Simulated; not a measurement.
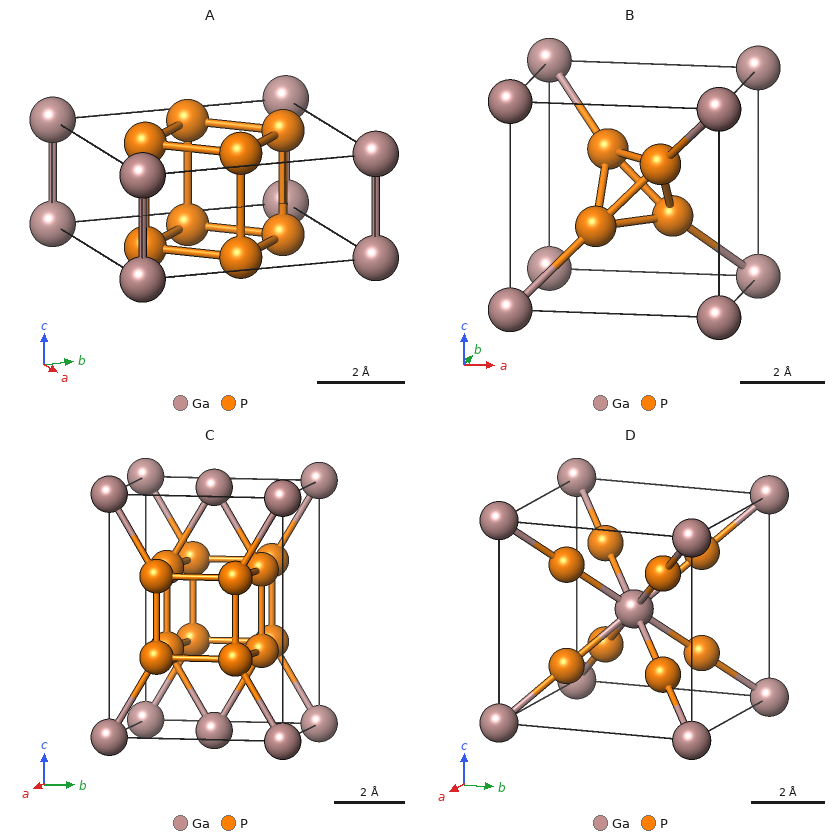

Four structures of GaP4, each relaxed to rest (conventional cells in solid outline, small ones repeated, each panel with its own scale). Method: DFT PBE, scalar-relativistic, plane waves, PAW, without spin polarisation.

Give the type and space group of each panel.

Answer. A: 5 atoms a cell on a primitive tetragonal lattice, P4/mmm; B: 5 atoms a cell on a primitive cubic lattice, P-43m; C: 10 atoms a cell on a base-centred orthorhombic lattice, Cmmm; D: 10 atoms a cell on a body-centred cubic lattice, Im-3m.

Rank them by energy, lowest first.

Answer. C, then A (+40 meV/atom), B (+196 meV/atom) and D (+489 meV/atom), energies at zero smearing.

Collect the results in a table.

Answer.
| panel | structure | E − E(lowest) (meV/atom) | volume (Å³/atom) | gap (eV) |
| --- | --- | --- | --- | --- |
| C | Cmmm | 0 | 17.7 | metal |
| A | P4/mmm | 40 | 16.5 | metal |
| B | P-43m | 196 | 26.6 | metal |
| D | Im-3m | 489 | 18.6 | metal |

Some of these may be structure types tried for this composition rather than known phases, and the most stable form need not be among them. Gaps are taken on the k-mesh, the band path or extra points of each run.

Wall times with 5 atoms in the input: PBE single point, 44 s; PBE cell relaxation (3 runs), 48 s to 14 min each. They ran on one thread of Arm Neoverse V1. The times give a sense of scale, and aren't a controlled comparison. The hosts were shared, and the program was a development build.
